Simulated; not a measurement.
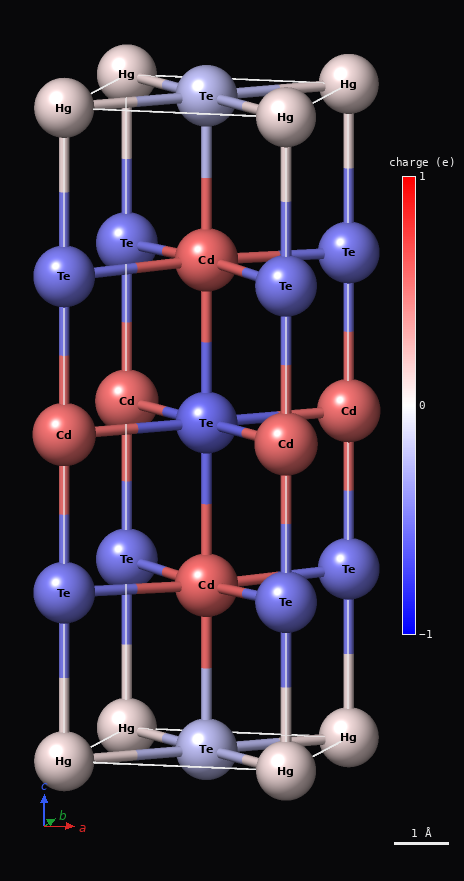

We look at a ball-and-stick model of the crystal slightly off an axis. The simulation cell is outlined; an atom on or near a face, edge or corner is repeated at each equivalent position. The atoms of this Cd3HgTe4 cell are coloured by their Bader charge.

All computed values are from DFT PBE, scalar-relativistic, plane waves, PAW. Settings: a basis cut at 420 eV, a 10×10×4 k-point mesh, Gaussian smearing of 0.1 eV, no spin polarisation.

Which way does the charge move?

Answer. Most positive: Cd; most negative: Te. Charges: about Cd +0.5 e; Hg +0.1 e; Te -0.5 to -0.2 e.

The cell started as a structure type filled with these elements by a generator (whether the compound takes this form wasn't checked). Earlier steps of the study, as a rule a relaxation of our own, may have changed the cell and positions, so they can lie some per cent off the listed ones. It went into a calculation with the program.

The PBE single point behind this (8 atoms in its input) took 7.6 min (wall time) on one thread of Intel Xeon at 2.5 GHz (Skylake/Cascade Lake), with a peak memory of 1.8 GiB. The host was shared, and the program was a development build.
